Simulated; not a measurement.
System: NiAs-type CsI, space group P6_3/mmc (No. 194), 4 atoms in the cell, relaxed with r2SCAN.

```cif
data_structure
_symmetry_space_group_name_H-M 'P6_3/mmc'
_symmetry_Int_Tables_number 194
_cell_length_a 5.3636
_cell_length_b 5.3636
_cell_length_c 9.4548
_cell_angle_alpha 90.000
_cell_angle_beta 90.000
_cell_angle_gamma 120.000
_cell_volume 235.56
loop_
_atom_site_label
_atom_site_type_symbol
_atom_site_symmetry_multiplicity
_atom_site_Wyckoff_symbol
_atom_site_fract_x
_atom_site_fract_y
_atom_site_fract_z
_atom_site_occupancy
Cs1 Cs 2 a 0.00000 0.00000 0.00000 1
I1 I 2 c 0.33333 0.66667 0.25000 1
```

PBE, built-in PAW set, no spin polarisation, no spin-orbit coupling, 6×6×4 k mesh, 420 eV cutoff, Fermi-Dirac smearing of 0.02 eV.

Predict the main features of the density of states.

There is a gap; over the k points computed it is 3.88 eV (direct to within 0.02 eV). Within the window shown, the tallest peak of the filled states lies 6.8 eV under the valence-band top, at about 20 states per eV and cell.

Spin-orbit coupling is left out, which matters for Cs and I. LDA, GGA and most meta-GGA functionals understate gaps. The usual form of CsI is CsCl-type.

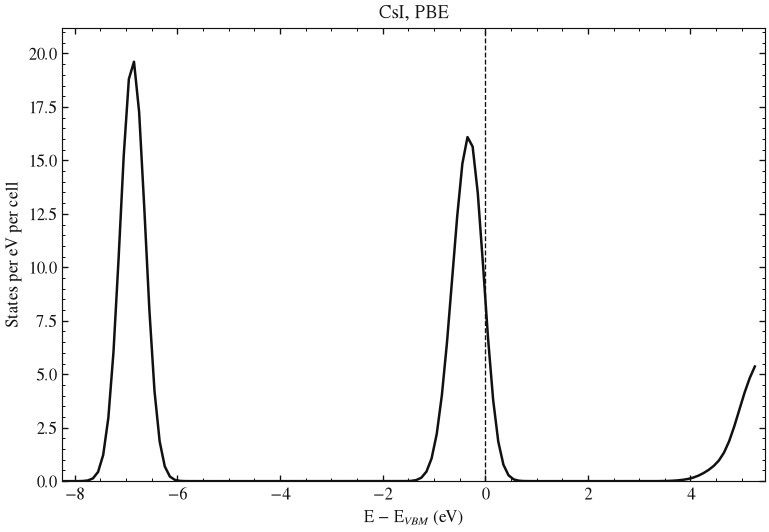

Density of states. Energies are counted from the top of the valence band. The DOS curve is built from the levels of the k mesh with Gaussians 0.55 eV wide, which also blur the band edges; ripples of that width can come from the mesh.

Time and hardware: the PBE band structure behind this (4 atoms in its input) took 24 s of wall time on 2 threads of Intel Xeon at 2.5 GHz (Skylake/Cascade Lake). The command was `dft run input.yaml --threads 2 --pin off --max-ram 2211MiB --backend cpu --events-out ev --progress --plain --runs-dir out`. The host was shared, and the program was a development build.
